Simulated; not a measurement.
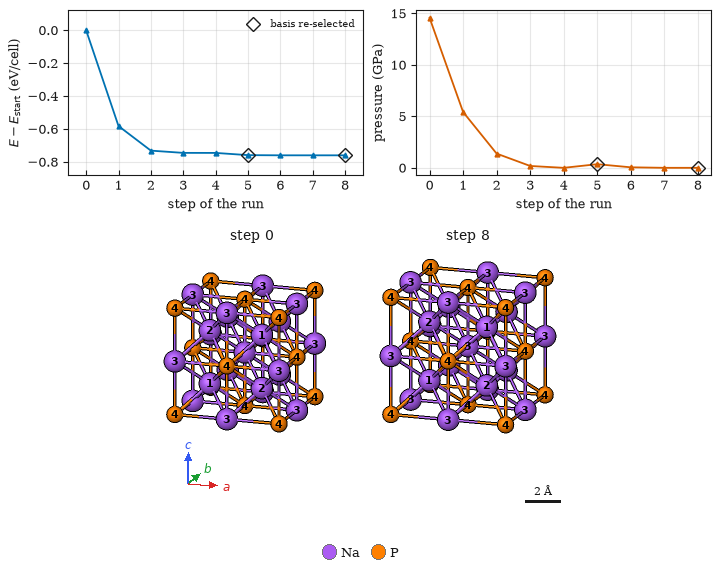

First and last geometry of a relaxation of solid Na$_{3}$P (a generated structure, set up in Fm-3m), with the history of the run. A ball-and-stick model of the conventional cell (4 times the calculation's cell), seen slightly off an axis. Lengths and directions refer to the drawn axes.

Method: DFT, PBE, plane waves, PAW. Set-up: plane-wave cutoff 420 eV; k-point mesh 6 × 6 × 6; occupations fermi dirac; smearing width 0.02 eV; no spin polarisation; cell and atoms relaxed; force threshold 0.005 eV/Å.

**Read the history and describe the run.**

It converged. Over 6 accepted moves (8 points after the start) the energy falls by 0.760 eV per cell of the calculation. All forces vanish by symmetry, so only the cell relaxes. Pressure: 14.58 GPa at the start and 0.00 GPa at the end. The SCF was repeated twice at an unchanged geometry on a basis and grid sized afresh for the cell, which shifted the energy by 13.5 meV per cell of the calculation at most. No atom moves by more than 0.005 Å relative to the cell. The drawn cell changes as follows: a = b = c 6.345 → 6.991 Å (+10.2 %); the volume changes by +33.8 %. Some distances before and after: Na3–P4 3.172 → 3.496 Å, Na1–Na2 3.172 → 3.496 Å, Na1–P4 2.747 → 3.027 Å, Na1–Na3 2.747 → 3.027 Å. The space group stays Fm-3m (No. 225).

```tsv
step	E − E(0), meV/atom	pressure, GPa	volume, Å³/atom	note
0	0.00	14.58	15.965	
1	-145.38	5.42	18.415	
2	-182.76	1.39	20.253	
3	-186.17	0.18	20.970	
4	-186.23	0.00	21.087	
5	-189.60	0.36	21.087	same geometry, new basis
6	-189.89	0.05	21.318	
7	-189.89	0.00	21.358	
8	-189.90	0.00	21.358	same geometry, new basis
```

Run time: the PBE relaxation behind this (4 atoms in its input) needed 11 s (wall time) on 2 threads of Arm Neoverse N1, with a peak memory of 0.34 GiB. The command was `dft run input.yaml --threads 2 --pin off --max-ram 2211MiB --backend cpu --events-out ev --progress --plain --runs-dir out`. The host was shared with other jobs. The program was a development build.
